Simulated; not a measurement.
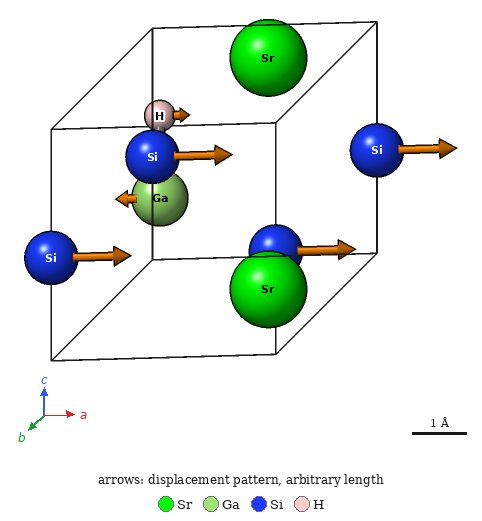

One vibrational mode of solid SrGaSiH (a generated structure) at the zone centre. The orange arrows are the displacements of the atoms (eigenvector over the root of the mass), of arbitrary overall length and sign. A ball-and-stick model of the cell of the calculation, seen from a free direction. Only the shorter bonds are drawn.

The calculation used DFT PBE, scalar-relativistic, plane waves, PAW.

Input
```yaml
crystal:
  lattice:
    - [4.1912693495, 0.0, 0.0]
    - [-2.0956346747, 3.6297457307, 0.0]
    - [0.0, 0.0, 4.9932819596]
  atoms:
    - { symbol: Sr, position: [0.6666666667, 0.3333333333, 0.9992633183] }
    - { symbol: Ga, position: [0.3333333333, 0.6666666667, 0.5490700657] }
    - { symbol: Si, position: [0.0, 0.0, 0.4445911407] }
    - { symbol: H, position: [0.3333333333, 0.6666666667, 0.9039754752] }
basis:
  ecutwfc: 420
kpoints:
  mp_grid: { grid: [12, 12, 8] }
hamiltonian:
  xc: pbe
scf:
  occupations: { method: fixed }
output:
  eigenvalues: true
phonons:
  method: dfpt
  dielectric: true
  rigid_motions: translations
  eigenvectors: true
  qmesh: [2, 2, 2]
  temperatures: { t_max: 1000, t_step: 100 }
  qpath:
    path:
      - [[0.0, 0.0, 0.0], [0.5, 0.0, 0.0], [0.33333333, 0.33333333, 0.0], [0.0, 0.0, 0.0], [0.0, 0.0, 0.5], [0.5, 0.0, 0.5], [0.33333333, 0.33333333, 0.5], [0.0, 0.0, 0.5]]
      - [[0.5, 0.0, 0.5], [0.5, 0.0, 0.0]]
      - [[0.33333333, 0.33333333, 0.5], [0.33333333, 0.33333333, 0.0]]
    npoints: 8
```

Command:
```bash
dft run input.yaml --threads 1 --pin off --max-ram 2560MiB --backend cpu --events-out ev --progress --plain --runs-dir out
```

Frequencies are those without the non-analytic (LO–TO) term.

### Describe the mode and give its frequency.

This is the E mode (doubly degenerate; one member of the set is drawn) at 334 cm⁻¹, optical level 4 of 6, counted from below, infrared- and Raman-active by symmetry. The Sr atoms hardly move; the Si and H sublattices move against the Ga sublattice, along a; the kinetic energy is shared as Si 74 %, Ga 26 %. Its infrared intensity is 15 (D/Å)²/amu for the set.

Timing: the PBE phonon run behind this took 42 min of wall time on one thread of Intel Xeon at 2.7 GHz, with a peak memory of 1.9 GiB. The host was shared with other jobs. The program was a development build.
